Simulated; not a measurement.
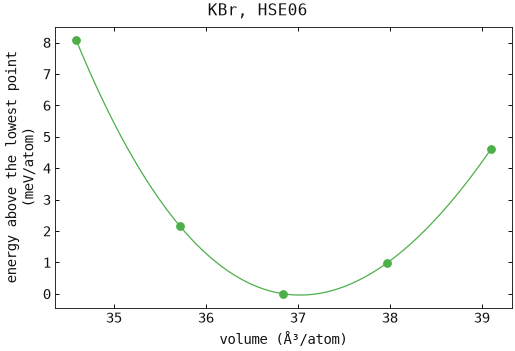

Plotted: energy above the lowest point against volume for KBr, space group Fm-3m (No. 225) (one of a set of cubic test structures, which need not be the stable phase).

How it was computed, with a development build: equation of state of a cubic crystal from periodic Kohn-Sham density functional theory without spin, third-order Birch-Murnaghan fit to the free energies; pressure corrected for the finite basis. Level: HSE06.

structure type rock salt; atoms in cell 2; space group number 225; lattice centring face-centred primitive; k mesh 4×4×4; occupation method Fermi–Dirac; occupation width 0.05 eV; wave cutoff 680 eV; datasets hand-made PAW; density tolerance 1e-10 eV; bands 17; density cutoff ratio 4; search for lower states default; exchange singularity regularized.

Give the fitted equation-of-state parameters.

A third-order Birch–Murnaghan fit gives V0 = 37.02 Å³/atom, B0 = 14.2 GPa and B′ = 4.9.

The computed values:

```json
{"volume (Å³/atom)": "34.59", "energy above the lowest point (meV/atom)": "8.10"}
{"volume (Å³/atom)": "35.72", "energy above the lowest point (meV/atom)": "2.16"}
{"volume (Å³/atom)": "36.84", "energy above the lowest point (meV/atom)": "0.00"}
{"volume (Å³/atom)": "37.97", "energy above the lowest point (meV/atom)": "0.99"}
{"volume (Å³/atom)": "39.10", "energy above the lowest point (meV/atom)": "4.60"}
```
